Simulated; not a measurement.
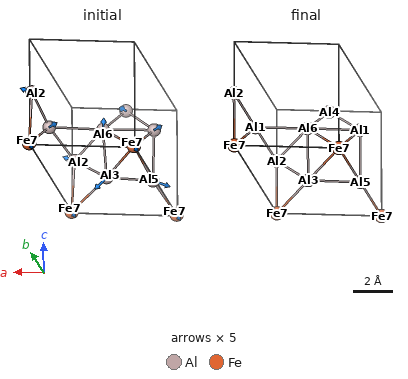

The structure of crystalline Al₆Fe (a generated structure, set up in P1) (coarse preliminary run) before (left) and after (right) a relaxation, at one scale. The blue arrows give the displacements (the part carried along by the change of the cell is left out), 5 times their true length.

Style: ball-and-stick. Shown: the cell of the calculation, reduced to other axes, from a free direction. Lengths and directions refer to the drawn axes.

All numbers below come from an electronic-structure code, DFT PBE, scalar-relativistic, plane waves, PAW. (plane-wave cutoff 420 eV; k-point mesh 6 × 6 × 6; occupations gaussian; smearing width 0.2 eV; collinear spin; cell and atoms relaxed; force threshold 0.025 eV/Å; at most 60 steps)

What changed between the two?

Answer. The run was cut off at its time limit before it had confirmed the relaxation, so the last structure need not be the relaxed one. The largest moves relative to the cell, 0.20 Å, are those of Al3 and Al5. Al3 goes along [2 1 −3]. By element the largest moves are Al 0.20 Å, Fe 0.08 Å. Cell: a 5.473 → 5.456 Å (−0.3 %), b 5.509 → 5.459 Å (−0.9 %), c 5.579 → 5.480 Å (−1.8 %), α 60.5° → 60.0°, β 89.6° → 89.9°, γ 60.3° → 60.1°. Volume −4.2 %. Near-neighbour distances that change, for instance: Al3–Al5 3.067 → 2.738 Å, Al3–Al5 (another image) 2.411 → 2.718 Å, Al3–Al6 3.053 → 2.746 Å, Al4–Al5 2.934 → 2.723 Å. The space group stays P1 (No. 1). The energy falls by 0.646 eV per cell of the calculation in 2 geometry steps. Largest force component: 1.8 eV/Å at the start, 0.014 eV/Å at the end. Pressure: −0.75 GPa at the start and 0.21 GPa at the end.

Cost: the PBE cell relaxation behind this (7 atoms in its input) was stopped at its time limit after 5.2 min of wall time on one thread of Arm Neoverse V2, with a peak memory of 0.76 GiB. Command: `dft run input.yaml --threads 1 --pin off --max-ram 2048MiB --backend cpu --events-out ev --progress --plain --runs-dir out`. The host was shared, so the time is rough. The program was a development build.
